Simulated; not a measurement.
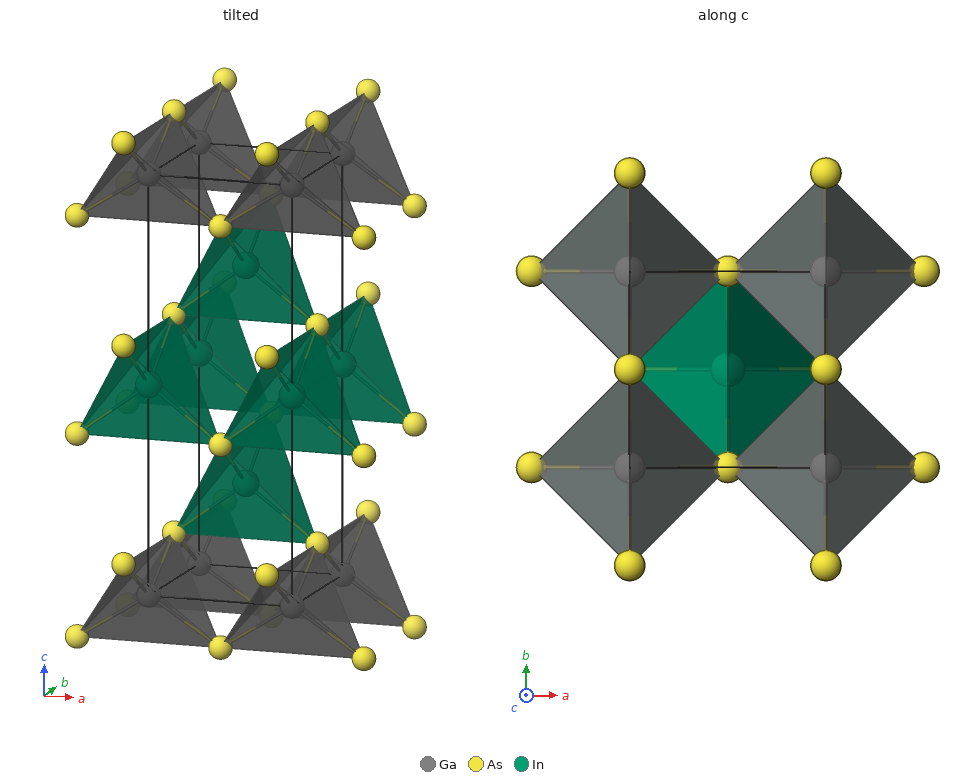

A polyhedral rendering, viewed slightly off an axis and along the c axis. The edges of the conventional unit cell are marked. A few atoms beyond the faces are included.

In3GaAs4, space group P-4m2 (No. 115), a = 4.237 Å, b = 4.237 Å, c = 12.029 Å, α = 90.00°, β = 90.00°, γ = 90.00°. The model was built from a structure type filled with these elements by a generator (whether the compound takes this form wasn't checked). Earlier steps of the study, as a rule a relaxation of our own, may have changed the cell and positions, so they can lie some per cent off the listed ones. It was run through an electronic-structure code as a DFT input.

This one geometry was computed with an electronic-structure code (DFT, plane waves, PAW) at three levels of theory: r2SCAN, HSE06 and PBE with spin-orbit coupling. It was relaxed beforehand with r2SCAN.

Which level gives the highest pressure at this volume, and what does that say about its equilibrium volume?

Highest: PBE with spin-orbit coupling (2.2 GPa), which points to the largest equilibrium volume. Lowest, with the smallest volume: r2SCAN (0.0 GPa) and HSE06 (0.1 GPa). Levels within 0.5 GPa of each other can't be told apart.

How does the band gap change with the level of theory?

PBE with spin-orbit coupling: a gap of 0.06 eV, direct; r2SCAN: a gap of 0.16 eV, direct; HSE06: a gap of 0.49 eV, direct.

Collect the results in a table.

| level | cutoff (eV) | k-mesh of the run's cell | gap (eV) | pressure (GPa) |
| --- | --- | --- | --- | --- |
| r2SCAN | 500 | 6×6×2 | 0.16 | 0.0 |
| HSE06 | 420 | 4×4×2 | 0.49 | 0.1 |
| PBE with spin-orbit coupling | 420 | 6×6×2 | 0.06 | 2.2 |

Gaps are taken on the k-mesh or band path of each run.

Timing: 3 timed runs behind this (inputs of 8 atoms) took 16 s to 2.8 min of wall time each, on 4 threads of Arm Neoverse V2. For example: r2SCAN single point, 16 s; HSE06 single point, 2.8 min. Launch command: `dft run input.yaml --threads 4 --pin off --max-ram 6451MiB --backend cpu --events-out ev --progress --plain --runs-dir out`. This isn't a like-for-like benchmark. The hosts were shared, and the program was a development build.
